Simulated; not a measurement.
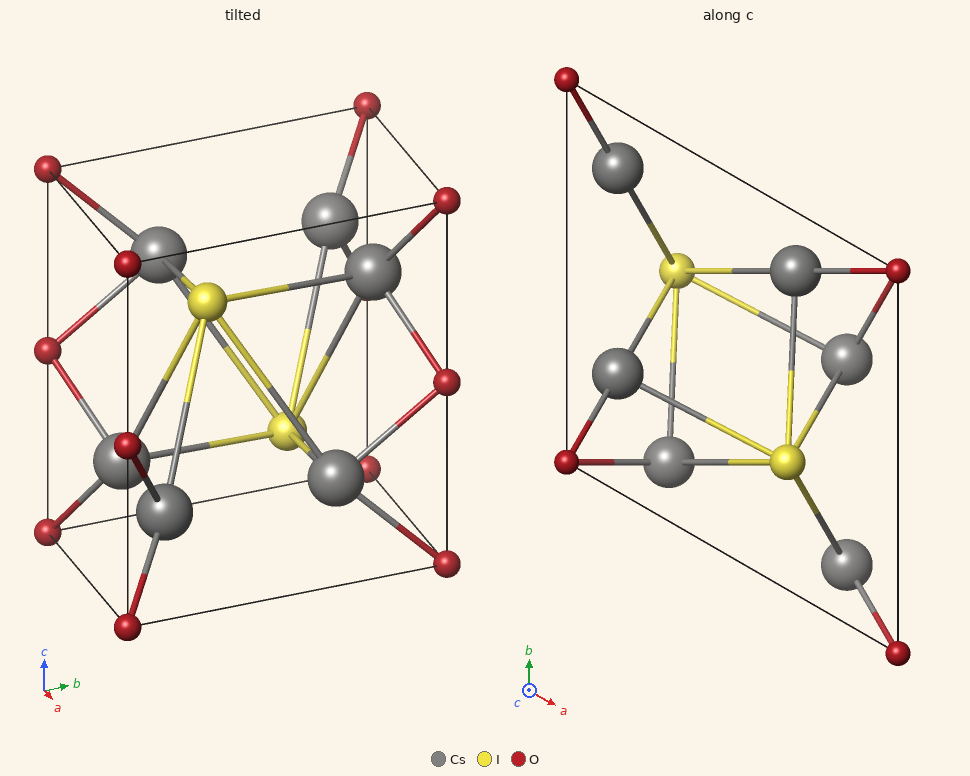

This ball-and-stick model is shown slightly off an axis and along the c axis. The parallelepiped is the conventional unit cell. Cell: a = 8.14 Å, b = 8.14 Å, c = 7.19 Å, α = 90.00°, β = 90.00°, γ = 120.00°.

The model was built from a generated cell, made by putting these elements into a known structure type (the compound may or may not exist in this form). The geometry was optimised with the program, DFT, PAW plane waves, r2SCAN.

**State composition, symmetry and coordination.**

Composition: Cs₃IO. Its lattice is primitive hexagonal, its space group P6_3/mmc (No. 194). Counting shared atoms by their share gives 6 Cs, 2 I, 2 O, or 10 atoms. Each I atom has twelve Cs in a distorted anticuboctahedral arrangement at about 4.1 to 4.4 Å around it. About every O there are six Cs in a distorted octahedral arrangement at about 2.8 Å. The bonds build a three-dimensional framework.

Setup: DFT, PAW plane waves, r2SCAN; a basis cut at 500 eV, k-points about 0.23 Å⁻¹ apart, Gaussian smearing of 0.12 eV, no spin polarisation.

**Is it conducting or gapped at this level?**

A semiconductor at this level, with a gap of 2.15 eV on the k-mesh.

**Predict the Bader charges.**

Cs +0.76 e; I -0.84 e; O -1.44 e.

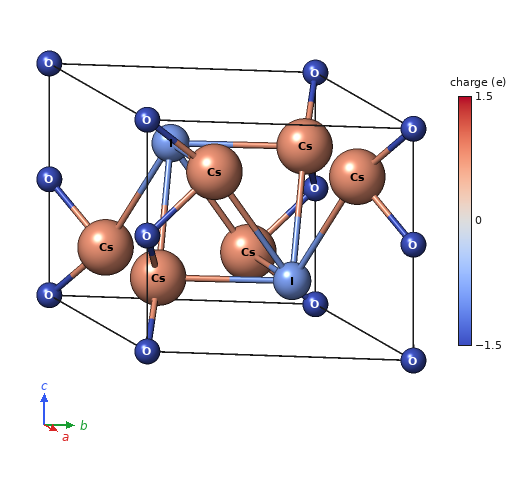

The atoms coloured by those charges. The run's cell of 10 atoms is drawn, so axes and origin can differ from the first picture.

**Is this the optimised geometry for these settings?**

Yes. All forces vanish to within 0.01 eV/Å. The pressure is 0.0 GPa, close to zero.

Run time: the run behind this (10 atoms in its input) needed 3.5 min on 2 threads (processor not recorded). Launch command: `dft run input.yaml --threads 2 --pin off --max-ram 2560MiB --backend cpu --events-out ev --progress --plain --runs-dir out`. The program was a development build.
